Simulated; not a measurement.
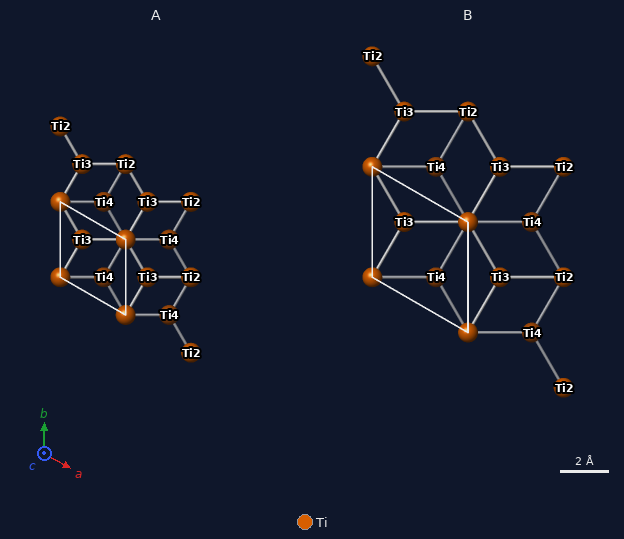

Two geometries of solid Ti (built on the graphite_194 type) (coarse preliminary run), drawn at one scale. One is the start of a relaxation, the other its converged end. Style: ball-and-stick. Shown: the cell of the calculation, repeated 2 × 2 × 1 with one cell outlined, along the c axis.

These are results of DFT r2SCAN, scalar-relativistic, plane waves, PAW, not measurements. (plane-wave cutoff 500 eV; k-point mesh 6 × 6 × 2; occupations gaussian; smearing width 0.1 eV; no spin polarisation; cell and atoms relaxed; force threshold 0.04 eV/Å; at most 70 steps)

Q: Which geometry has the lower energy?

A: Structure B is the relaxed one. Case: graphite type (P6_3/mmc, No. 194). No atom moves by more than 0.005 Å relative to the cell. The drawn cell changes as follows: a = b 3.145 → 4.607 Å (+46.5 %), c 8.566 → 4.181 Å (−51.2 %); the volume changes by +4.7 %. Among the contacts that change: Ti–Ti 4.283 → 2.090 Å, Ti–Ti 3.145 → 4.607 Å, Ti–Ti 1.816 → 2.660 Å. New near contacts form: Ti–Ti (4.28 → 2.09 Å). The space group stays P6_3/mmc (No. 194). Over 17 accepted moves (20 points after the start) the energy falls by 15.733 eV per cell of the calculation. All forces vanish by symmetry, so only the cell relaxes. The pressure goes from 53.36 to 0.05 GPa. The line search rejected the trial step at point 12 of the run, counted from 0. The SCF was repeated twice at an unchanged geometry on a basis and grid sized afresh for the cell, which shifted the energy by 0.497 eV per cell of the calculation at most.

Time and hardware: the r2SCAN cell relaxation behind this (4 atoms in its input) took 2.9 min (wall time) on one thread (processor not recorded). The program was a development build.
